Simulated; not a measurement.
# Thickness series of a Zr/SiC/Zr junction, part 2 of 6

Aim: the conductance of Zr/SiC/Zr junctions as the barrier thickens. Both electrodes are Zr hcp(0001); the barrier is SiC wurtzite(0001) (whole bilayers). In the first transport cell, after relaxation, the nearest pair of electrode and barrier is Zr–C at 2.49 Å, at a slant, at the lower face and Zr–Si at 2.81 Å, at a slant, at the upper one. All share a net of side 3.09 Å, which strains the lower electrode by -4.3 % and the barrier by +0.0 %, against typed lattice constants near PBE's. The first steps treat the bulk electrodes alone.

PBE DFT, plane waves, PAW files (the session's first sound run).

So far: Set-up; The strained electrode.

## Step 3: Relaxing the interfaces

System of this step: Zr/SiC/Zr. The cell holds 16 atoms: 8 Zr, 4 C and 4 Si. Its edges and angles: a = 3.090 Å, b = 3.090 Å, c = 44.344 Å, α = 90.0°, β = 90.0°, γ = 120.0°. Vacuum lies along c.

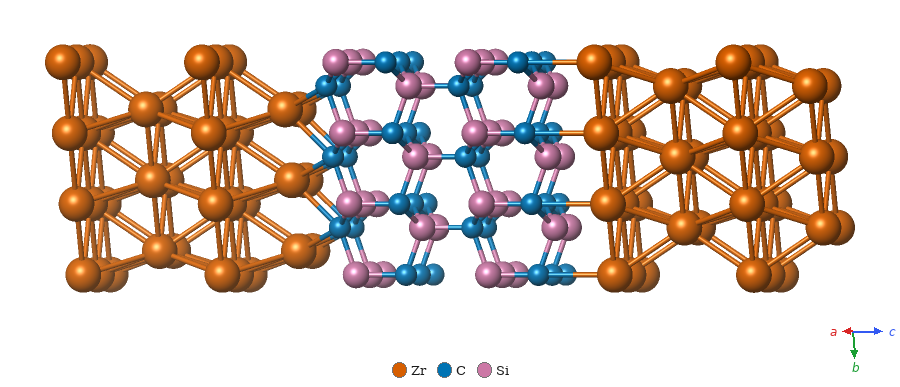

The cell of this step (zirconium orange, carbon blue, silicon pink). 2×3×1 cells are drawn. Some periodic images of atoms are drawn too.

The starting distances are typed guesses, too rough for a quantity that is exponential in distance. A short slab in vacuum serves: only the barrier and the layers next to it are taken over, and later cells can add or drop layers in the barrier's middle. The dipole correction removes the field that unlike faces would set up across the vacuum.

Input file input.yaml:

```yaml
crystal:
  lattice:
    - [3.09, 0.0, 0.0]
    - [-1.545, 2.6760184977, 0.0]
    - [0.0, 0.0, 44.3441929152]
  atoms:
    - { symbol: Zr, position: [0.0, 0.0, 0.1804069366] }
    - { symbol: Zr, position: [0.33333333, 0.66666667, 0.2404696002] }
    - { symbol: Zr, position: [0.0, 0.0, 0.3005322638] }
    - { symbol: Zr, position: [0.33333333, 0.66666667, 0.3605949273] }
    - { symbol: C, position: [0.66666667, 0.33333333, 0.4019983438] }
    - { symbol: Si, position: [0.0, 0.0, 0.4160612901] }
    - { symbol: C, position: [0.0, 0.0, 0.4591647919] }
    - { symbol: Si, position: [0.66666667, 0.33333333, 0.4732277381] }
    - { symbol: C, position: [0.66666667, 0.33333333, 0.5163312399] }
    - { symbol: Si, position: [0.0, 0.0, 0.5303941861] }
    - { symbol: C, position: [0.0, 0.0, 0.573497688] }
    - { symbol: Si, position: [0.66666667, 0.33333333, 0.5875606342] }
    - { symbol: Zr, position: [0.0, 0.0, 0.6394050727] }
    - { symbol: Zr, position: [0.66666667, 0.33333333, 0.6994677362] }
    - { symbol: Zr, position: [0.0, 0.0, 0.7595303998] }
    - { symbol: Zr, position: [0.66666667, 0.33333333, 0.8195930634] }
kpoints:
  mp_grid: { grid: [8, 8, 1] }
scf:
  occupations: { method: fermi_dirac, width: 0.1 }
  max_iter: 150
hamiltonian:
  xc: pbe
efield:
  axis: 3
  dipole_correction: true
relax:
  f_tol: 0.04
  max_steps: 60
output:
  forces: true
```

Launch:

```console
$ dft run input.yaml --threads 4 --pin off --max-ram 12288MiB --backend cpu --events-out ev --progress --plain --runs-dir out
```

Numbers of over 12 decimals in the logs are rounded to 6 here.

The log of the run:

```text
[...]
Crystal: 16 atoms, lattice volume = 366.678 Å³
Basis set: ecut = 420 eV, 7121 PW (Γ), exchange–correlation on 48×48×600 points (8 copies of the dense FFT grid, shifted against one another)
Bands: 80, of which v1, the nominal top of the filled ones, is band 64 counted from 1 (63 counted from 0)
Symmetry: 6 space group operations
[...]
k-points: 10 of 64 (time reversal used)
[...]
SCF iter   1: F=—  HF=-37017.942283 eV  |F-HF|=—  |Δ(HF+E_count)|=         —  Δρ=1.43e-2  dr2=1.45e2  ethr=1.77e-3  p=0.025 e·Å  D=1.22e-2 V/Å  ΔV_dip=-0.54 eV  dr2_dipole=1.87e2  V_vac-E_F(+/−)=4.40/4.94 eV  ⟨swp⟩=9.6  Hψ=4064  notcnv=0
efield: sawtooth ramp at fractional position 0.9500 (placed from the atoms, in the widest stretch of the axis that holds none; the zero of the levels goes with the place), width 0.1000; the density the first Hamiltonian is built on has a dipole p = 0.025 e·Å; the dipole correction subtracts the counter field D = 1.22e-2 V/Å, which shifts the + side's vacuum level by -0.54 eV against the − side's; the planar-averaged density in the ramp window peaks in size at 1.9e-4 e/Å³
[...]
SCF iter   2: F=—  HF=-37017.548705 eV  |F-HF|=—  |Δ(HF+E_count)|=   3.94e-1  Δρ=4.64e-3  dr2=3.87e0  ethr=1.77e-3  p=-0.020 e·Å  D=-9.67e-3 V/Å  ΔV_dip=0.43 eV  dr2_dipole=4.78e0  V_vac-E_F(+/−)=4.34/3.91 eV  ⟨swp⟩=3.4  Hψ=1143  notcnv=0
[...]
SCF iter   7: F=-37017.502198 eV  HF=-37017.502208 eV  |F-HF|=9.77e-6  |Δ(HF+E_count)|=   2.66e-6  Δρ=2.76e-5  dr2=1.17e-5  ethr=3.12e-8  p=-0.000 e·Å  D=-4.39e-5 V/Å  ΔV_dip=0.00 eV  dr2_dipole=1.93e-6  V_vac-E_F(+/−)=4.25/4.25 eV  ⟨swp⟩=5.0  Hψ=2716  notcnv=0
WARN: efield: at this solve's end the planar-averaged density reaches 3.59e-5 e/Å³ inside the ramp window [0.9274, 0.0726] (bound 1e-5 e/Å³); the window's nearer edge stands 4.78 Å from this solve's nearest atom along the axis. Its work functions, free energy, forces, stress, dipole, levels and responses can be off, and this figure does not tell by how much. A short vacuum, a low `basis.ecutwfc` or `basis.ecutrho_ratio` and negative occupations (`scf.occupations.method`) can put density there. See the manual's quickstart, § The vacuum guard
SCF 1 converged in 7 iterations: F = -37017.502198 eV  dr2 = 1.17e-5
[...]
relax step   1: F+E_penalty+E_count = -37017.50219846 eV  Δ(F+E_penalty+E_count) = +0.000e0 eV  max|allowed force component| = 6.907e-1 eV/Å  Δτ_max = 0.0000 Å  (7 SCF iters, dr2 threshold 4.00e-5 eV, accepted)
[...]
SCF iter   1: F=—  HF=-37017.795054 eV  |F-HF|=—  |Δ(HF+E_count)|=         —  Δρ=8.68e-3  dr2=3.00e0  ethr=2.38e-3  p=-0.000 e·Å  D=-4.40e-5 V/Å  ΔV_dip=0.00 eV  dr2_dipole=1.71e-3  V_vac-E_F(+/−)=4.23/4.23 eV  ⟨swp⟩=1.0  Hψ=2715  notcnv=0
efield: sawtooth ramp at fractional position 0.9500 (handed on by an earlier solve), width 0.1000; the density the first Hamiltonian is built on has a dipole p = -0.000 e·Å; the dipole correction subtracts the counter field D = -4.40e-5 V/Å, which shifts the + side's vacuum level by +0.00 eV against the − side's; the planar-averaged density in the ramp window peaks in size at 2.6e-5 e/Å³
[...]
SCF iter   2: F=—  HF=-37017.692452 eV  |F-HF|=—  |Δ(HF+E_count)|=   1.03e-1  Δρ=6.34e-3  dr2=1.28e0  ethr=2.34e-3  p=0.000 e·Å  D=3.96e-5 V/Å  ΔV_dip=-0.00 eV  dr2_dipole=1.69e-3  V_vac-E_F(+/−)=4.16/4.16 eV  ⟨swp⟩=3.5  Hψ=1530  notcnv=0
[...]
SCF iter   7: F=-37017.582633 eV  HF=-37017.582639 eV  |F-HF|=5.57e-6  |Δ(HF+E_count)|=   1.45e-6  Δρ=3.81e-5  dr2=1.94e-5  ethr=2.33e-8  p=0.001 e·Å  D=5.75e-4 V/Å  ΔV_dip=-0.03 eV  dr2_dipole=1.53e-7  V_vac-E_F(+/−)=4.25/4.27 eV  ⟨swp⟩=4.0  Hψ=3228  notcnv=0
[...]
SCF 2 converged in 7 iterations: F = -37017.582633 eV  dr2 = 1.94e-5
[...]
relax step   2: F+E_penalty+E_count = -37017.58263296 eV  Δ(F+E_penalty+E_count) = -8.043e-2 eV  max|allowed force component| = 4.477e-1 eV/Å  Δτ_max = 0.1383 Å  (7 SCF iters, dr2 threshold 2.98e-5 eV, accepted)
SCF iter   1: F=—  HF=-37017.636377 eV  |F-HF|=—  |Δ(HF+E_count)|=         —  Δρ=3.63e-3  dr2=1.38e0  ethr=3.03e-3  p=0.001 e·Å  D=5.75e-4 V/Å  ΔV_dip=-0.03 eV  dr2_dipole=3.01e-3  V_vac-E_F(+/−)=4.25/4.28 eV  ⟨swp⟩=2.9  Hψ=1247  notcnv=0
[...]
SCF iter   6: F=-37017.606633 eV  HF=-37017.606636 eV  |F-HF|=3.56e-6  |Δ(HF+E_count)|=   3.23e-7  Δρ=3.12e-5  dr2=7.32e-6  ethr=9.79e-9  p=0.001 e·Å  D=4.38e-4 V/Å  ΔV_dip=-0.02 eV  dr2_dipole=6.54e-7  V_vac-E_F(+/−)=4.26/4.28 eV  ⟨swp⟩=5.9  Hψ=2989  notcnv=0
[...]
SCF 3 converged in 6 iterations: F = -37017.606633 eV  dr2 = 7.32e-6
relax step   3: F+E_penalty+E_count = -37017.60663280 eV  Δ(F+E_penalty+E_count) = -2.400e-2 eV  max|allowed force component| = 1.391e-1 eV/Å  Δτ_max = 0.0575 Å  (6 SCF iters, dr2 threshold 1.25e-5 eV, accepted)
[...]
relax step   4: F+E_penalty+E_count = -37017.60796333 eV  Δ(F+E_penalty+E_count) = -1.331e-3 eV  max|allowed force component| = 2.325e-2 eV/Å  Δτ_max = 0.0105 Å  (6 SCF iters, dr2 threshold 1.87e-6 eV, accepted)
[...]
SCF iter   3: F=-37017.607963 eV  HF=-37017.607963 eV  |F-HF|=6.71e-8  |Δ(HF+E_count)|=   9.02e-8  Δρ=2.35e-6  dr2=9.11e-8  ethr=7.81e-11  p=0.001 e·Å  D=5.16e-4 V/Å  ΔV_dip=-0.02 eV  dr2_dipole=3.22e-10  V_vac-E_F(+/−)=4.26/4.28 eV  ⟨swp⟩=3.8  Hψ=3189  notcnv=0
[...]
SCF 5 converged in 3 iterations: F = -37017.607963 eV  dr2 = 9.11e-8
relax step   5: F+E_penalty+E_count = -37017.60796339 eV  Δ(F+E_penalty+E_count) = -6.513e-8 eV  max|allowed force component| = 2.324e-2 eV/Å  Δτ_max = 0.0000 Å  (3 SCF iters, accepted)
SCF converged after 3 iterations
Free energy (F): -37017.607963 eV
[...]
Internal energy: -37017.282284 eV  (E = F + TS)
E sigma→0 (E₀):  -37017.445124 eV
Entropy (-TS):   -0.325679 eV (-20.355 meV/atom)
Fermi energy:    8.455174 eV
Dipole field:    D = 0.000498 V/Å  (p = 0.001010 e·Å, saw-weighted, corrected)
Work function:   Φ+ = 4.2625 eV   Φ− = 4.2846 eV
Levels:          The Fermi level and band energies are counted from a zero that moves with the ramp; work functions are not
Vacuum region:   at the solve's end the planar-averaged density reaches 2.88e-5 e/Å³ inside the ramp window [0.9274, 0.0726] (bound 1e-5 e/Å³)
[...]
--- Forces (eV/Å), atoms counted from 1 ---
  atom   1  Zr     0.00000000    -0.00000000    -0.00340924
  atom   2  Zr    -0.00000000     0.00000000     0.00192419
  atom   3  Zr    -0.00000000    -0.00000000     0.01004561
  atom   4  Zr     0.00000000     0.00000000     0.00693785
  atom   5  C      0.00000000    -0.00000000     0.00254986
  atom   6  Si     0.00000000     0.00000000    -0.00518343
  atom   7  C      0.00000000     0.00000000     0.00522067
  atom   8  Si     0.00000000    -0.00000000    -0.00845820
  atom   9  C      0.00000000    -0.00000000     0.00640796
  atom  10  Si     0.00000000     0.00000000    -0.00217054
  atom  11  C      0.00000000     0.00000000     0.01195147
  atom  12  Si     0.00000000    -0.00000000    -0.02324088
  atom  13  Zr     0.00000000     0.00000000    -0.00279719
  atom  14  Zr    -0.00000000    -0.00000000    -0.00268626
  atom  15  Zr     0.00000000     0.00000000    -0.00638783
  atom  16  Zr     0.00000000    -0.00000000     0.00924033
  max |Σ_I F_I| component: 5.56e-5 eV/Å
--- Relaxed structure (5 steps of the walk, 5 accepted, 0 SCFs on fresh bases) ---
  F+E_penalty+E_count = -37017.60796339 eV   max|allowed force component| = 2.324e-2 eV/Å
  atoms:
    - { symbol: Zr, position: [5.524250010915626e-17, -8.326672674348918e-17, 0.182775] }
    - { symbol: Zr, position: [0.333333, 0.666667, 0.240052] }
    - { symbol: Zr, position: [5.1868123021605484e-17, -8.326672674348918e-17, 0.301067] }
    - { symbol: Zr, position: [0.333333, 0.666667, 0.362542] }
    - { symbol: C, position: [0.666667, 0.333333, 0.401651] }
    - { symbol: Si, position: [5.120827321485325e-17, -8.326672674348918e-17, 0.416237] }
    - { symbol: C, position: [5.083067020721675e-17, -8.326672674348918e-17, 0.459135] }
    - { symbol: Si, position: [0.666667, 0.333333, 0.473350] }
    - { symbol: C, position: [0.666667, 0.333333, 0.516298] }
    - { symbol: Si, position: [5.1274078079394513e-17, -8.326672674348918e-17, 0.530606] }
    - { symbol: C, position: [5.081172381153666e-17, -8.326672674348918e-17, 0.573458] }
    - { symbol: Si, position: [0.666667, 0.333333, 0.588045] }
    - { symbol: Zr, position: [4.6619277095514684e-17, -8.326672674348918e-17, 0.637086] }
    - { symbol: Zr, position: [0.666667, 0.333333, 0.698549] }
    - { symbol: Zr, position: [5.1924814879460134e-17, -8.326672674348918e-17, 0.760095] }
    - { symbol: Zr, position: [0.666667, 0.333333, 0.817290] }
```

Run time: 30 s. Hardware: 4 threads of Arm Neoverse V1, shared host; peak memory 0.98 GiB.

Relaxation path:

| step | energy less that of the first step (eV) | largest force component (eV/Å) |
| --- | --- | --- |
| 1 | 0.0000 | 0.6907 |
| 2 | -0.0804 | 0.4477 |
| 3 | -0.1044 | 0.1391 |
| 4 | -0.1058 | 0.0232 |
| 5 | -0.1058 | 0.0232 |

Forces are held to the 6 operations that the run works with; a distortion that breaks them can't arise in this run.

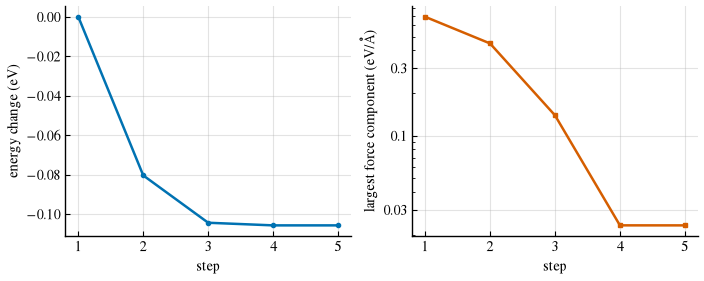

Energy and largest force along the relaxation.

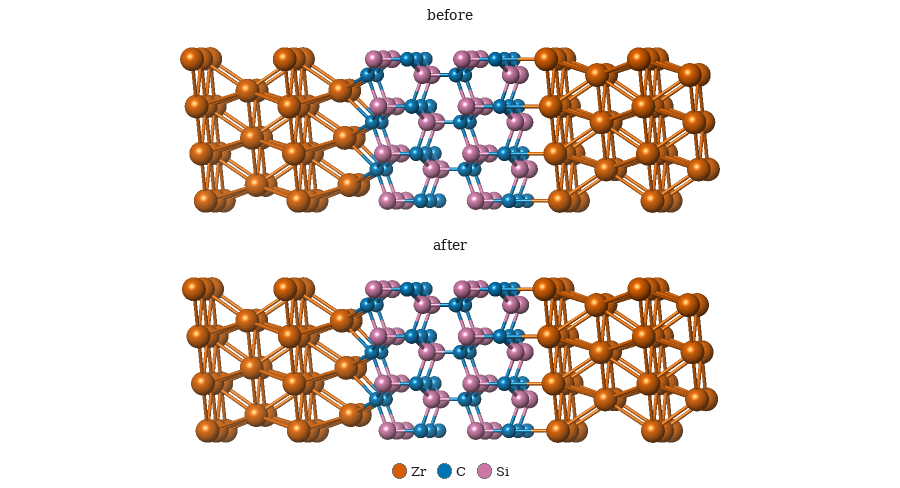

The structure before and after the relaxation, drawn at the same scale.

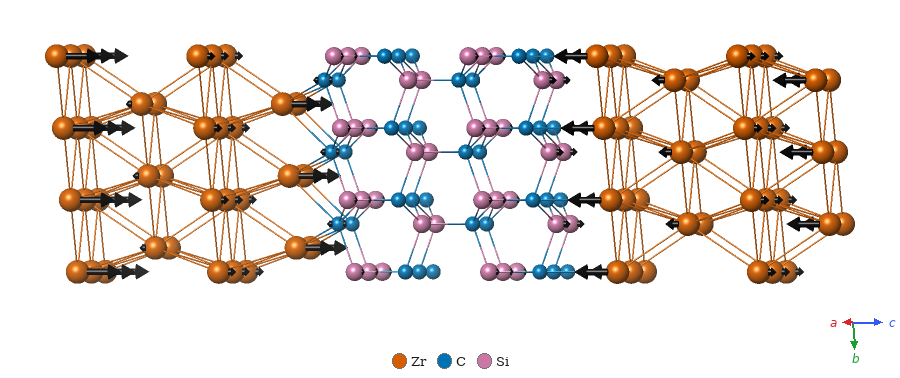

Displacements in the relaxation, exaggerated; the longest in the cell stands for 0.11 Å. 2×3×1 cells are drawn. Some periodic images of atoms are drawn too.

The atoms that moved most (Å):

| atom | dx | dy | dz | length |
| --- | --- | --- | --- | --- |
| Zr1 | 0.000 | 0.000 | 0.105 | 0.105 |
| Zr13 | 0.000 | 0.000 | -0.103 | 0.103 |
| Zr16 | 0.000 | 0.000 | -0.102 | 0.102 |
| Zr4 | 0.000 | 0.000 | 0.086 | 0.086 |
| Zr14 | 0.000 | 0.000 | -0.041 | 0.041 |
| Zr15 | 0.000 | 0.000 | 0.025 | 0.025 |
| Zr3 | 0.000 | 0.000 | 0.024 | 0.024 |
| Si12 | 0.000 | 0.000 | 0.021 | 0.021 |

The relaxed structure:

```cif
data_structure
_symmetry_space_group_name_H-M 'P 1'
_symmetry_Int_Tables_number 1
_cell_length_a 3.0900
_cell_length_b 3.0900
_cell_length_c 44.3442
_cell_angle_alpha 90.000
_cell_angle_beta 90.000
_cell_angle_gamma 120.000
_cell_volume 366.68
loop_
_atom_site_label
_atom_site_type_symbol
_atom_site_fract_x
_atom_site_fract_y
_atom_site_fract_z
_atom_site_occupancy
Zr1 Zr 0.00000 0.00000 0.18278 1
Zr2 Zr 0.33333 0.66667 0.24005 1
Zr3 Zr 0.00000 0.00000 0.30107 1
Zr4 Zr 0.33333 0.66667 0.36254 1
C5 C 0.66667 0.33333 0.40165 1
Si6 Si 0.00000 0.00000 0.41624 1
C7 C 0.00000 0.00000 0.45914 1
Si8 Si 0.66667 0.33333 0.47335 1
C9 C 0.66667 0.33333 0.51630 1
Si10 Si 0.00000 0.00000 0.53061 1
C11 C 0.00000 0.00000 0.57346 1
Si12 Si 0.66667 0.33333 0.58804 1
Zr13 Zr 0.00000 0.00000 0.63709 1
Zr14 Zr 0.66667 0.33333 0.69855 1
Zr15 Zr 0.00000 0.00000 0.76010 1
Zr16 Zr 0.66667 0.33333 0.81729 1
```

This step gave:

```yaml
free_energy: -37017.6080 eV
fermi_energy: 8.455 eV
```

The largest force component on a free atom ends at 0.023 eV/Å. At one or more of this run's solves the program warned of density in the dipole ramp over its bound, where dipole, forces and levels can be off.

(Continued in part 3 of 6.)

[Logs are printed without paths, hosts, clocks, repeated set-up lines and the standing remarks that a program may print on its own settings, such as how far it seeks lower states.]

[Hosts, paths, dates, database ids (printed as entryN), source tags and the programs' standing remarks are cut or masked in the printed files.]
